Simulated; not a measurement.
## Electronic structure of PtSe in real space

Input

```
crystal:
  lattice:
    - [3.70187033, 0.0, 0.0]
    - [-1.85093516, 3.20591375, 0.0]
    - [0.0, 0.0, 3.61284203]
  atoms:
    - { symbol: Pt, position: [0.0, 0.0, 0.0] }
    - { symbol: Se, position: [0.6666666667, 0.3333333333, 0.5] }
hamiltonian:
  xc: r2scan50
  pseudopotentials: { kind: paw }
kpoints:
  mp_grid: { grid: [4, 4, 4] }
scf:
  occupations: { method: fermi_dirac, width: 0.05 }
output:
  forces: true
  stress: true
  eigenvalues: true
  write_density: true
  write_potential: true
  elf: true
  volumetric_format: npy
```

Launched as:

```sh
dft run input.yaml --threads 2 --pin off --max-ram 5632MiB --backend cpu --events-out ev --progress --plain --runs-dir out
```

Below, planes, directions and counts refer to the conventional cell (a = 3.70 Å, b = 3.70 Å, c = 3.61 Å, α = 90.00°, β = 90.00°, γ = 120.00°).

Space group P-6m2; a generated structure, not necessarily the stable one; built by placing these elements on a known structure type; computed pressure about −19 GPa in this cell.

Theory: Kohn-Sham DFT of a periodic cell, r2SCAN50, built-in PAW.

The density is the valence pseudo-density of a PAW calculation; it isn't the true density close to the nuclei.

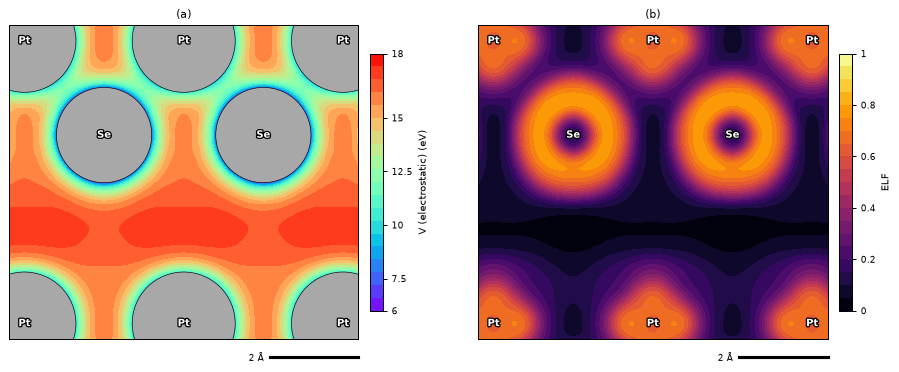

Figure 1. (a) electrostatic potential (local pseudopotential plus Hartree) felt by an electron; (b) electron localisation function on the (110) plane of the conventional cell. Grey discs cover the atomic cores in the potential map.

> Read the bonding off the picture.

The section cuts through Pt and Se sites.
Pt–Se (2.80 Å): the ELF is about 0.35 at the midpoint.
The features right at Pt lie inside the PAW spheres, where the map follows smoothed inner orbitals and isn't to be read closely.
Outside the cores the potential energy rises away from the atoms and is highest about 2.2 Å from the nearest atoms; its zero is arbitrary.

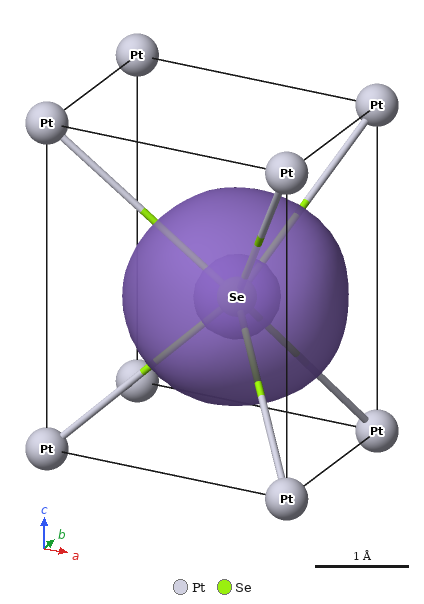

Figure 2. Isosurface of the electron localisation function at 0.55 (purple), seen slightly off an axis. Core shells and regions of very low density are left out. Sticks mark near contacts.

> Describe the localisation domains.

At this value the surface marks out one region wrapped around Se (its valence shell), counted in one cell of 2 atoms. Regions shared between cells count once.

> Metal or insulator at this level of theory?

It has no gap at the Fermi level in this calculation; for some compounds with open d or f shells that is a failure of the functional, or of the magnetic order tried, and not a property.

Timing: a run of the r2SCAN50 single point behind this (2 atoms in its input) needed 24 s of wall time on 2 threads of Arm Neoverse V1, with a peak memory of 0.92 GiB. The host was shared with other jobs. The program was a development build.
